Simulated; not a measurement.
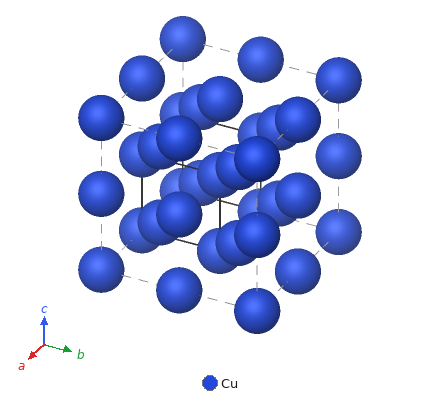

Cu (Im-3m, No. 229): a calculation's starting geometry; the starting structure was generated, so it need not be a known form of this composition.

```cif
data_structure
_symmetry_space_group_name_H-M 'Im-3m'
_symmetry_Int_Tables_number 229
_cell_length_a 2.8423
_cell_length_b 2.8423
_cell_length_c 2.8423
_cell_angle_alpha 90.000
_cell_angle_beta 90.000
_cell_angle_gamma 90.000
_cell_volume 22.96
loop_
_atom_site_label
_atom_site_type_symbol
_atom_site_symmetry_multiplicity
_atom_site_Wyckoff_symbol
_atom_site_fract_x
_atom_site_fract_y
_atom_site_fract_z
_atom_site_occupancy
Cu1 Cu 2 a 0.00000 0.00000 0.00000 1
```

Question: What will a Z-contrast image along [110] show? The image is simulated as a sum over atoms of Z^1.7, blurred by a 0.86 Å probe (no channelling). The probe carries 15 % of its weight in a tail 2.5 times as wide. Shot noise was added.

Answer: The columns repeat on a rectangular net of 1.42 × 2.01 Å (plane group p2mm). All columns are alike (Cu). The shortest distance between visible columns is 1.42 Å in projection. Along the beam the structure repeats every 4.02 Å (by the cell; the image doesn't show it).

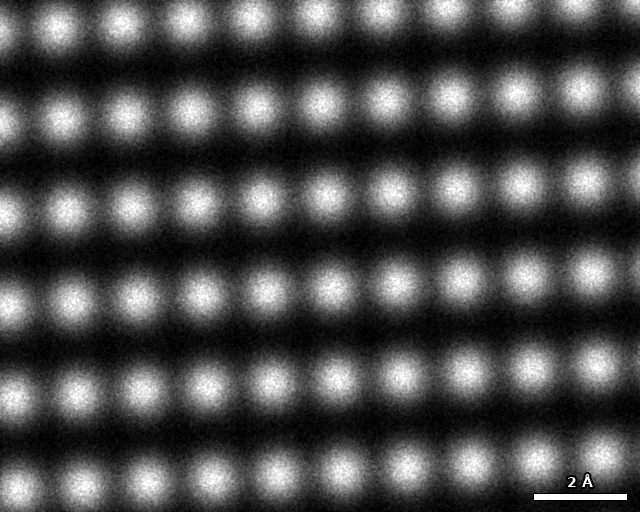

The simulated image.

The r2SCAN single point behind this took 10 s on 2 threads (processor not recorded). The program was a development build.
